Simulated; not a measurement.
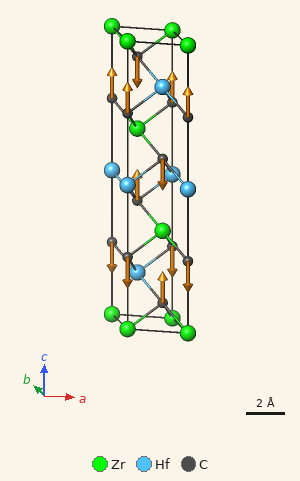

A relaxation of crystalline HfZrC₂ (built on the LiRhO2 type). The starting structure is drawn; orange arrows show the displacements (the part carried along by the change of the cell is left out), magnified 100 times.

A ball-and-stick model of the conventional cell (3 times the calculation's cell), seen slightly off an axis. Lengths and directions refer to the drawn axes.

Case: LiRhO2 type (R-3m, No. 166).

The calculation used an electronic-structure code, DFT PBE, scalar-relativistic, plane waves, PAW. Set-up: plane-wave cutoff 420 eV; k-point mesh 18 × 18 × 18; occupations gaussian; smearing width 0.1 eV; no spin polarisation; cell and atoms relaxed; force threshold 0.01 eV/Å; at most 80 steps.

Question: Atoms of which element are displaced furthest, and by how much?

Answer: Carbon: up to 0.018 Å, against 0.000 Å for hafnium.

Question: What happened in the run?

Answer: Over 3 accepted moves (7 points after the start) the energy falls by 44.0 meV per cell of the calculation. Largest force component: 0.34 eV/Å at the start, 0.0012 eV/Å at the end. The pressure goes from −0.01 to 0.00 GPa. The line search rejected the trial steps at points 1, 3 of the run, counted from 0. At 2 points the geometry stayed and the basis and grid were re-selected for the new cell (energy shift of 0.3 meV per cell of the calculation at most each time). The largest moves relative to the cell, 0.018 Å, are those of C atoms. Hf and Zr stay in place. The drawn cell changes at constant volume: a = b 3.347 → 3.309 Å (−1.1 %), c 15.848 → 16.211 Å (+2.3 %). Near-neighbour distances that change, for instance: Hf–Hf 3.347 → 3.309 Å, Zr–Zr 3.347 → 3.309 Å, Hf–Zr 3.273 → 3.309 Å, C–Hf 2.341 → 2.330 Å. The space group stays R-3m (No. 166).

The PBE cell relaxation behind this (4 atoms in its input) took 6.3 min of wall time on one thread of Arm Neoverse V2, with a peak memory of 0.89 GiB. Command: `dft run input.yaml --threads 1 --pin off --max-ram 2560MiB --backend cpu --events-out ev --progress --plain --runs-dir out`. The host was shared, so the time is rough. The program was a development build.
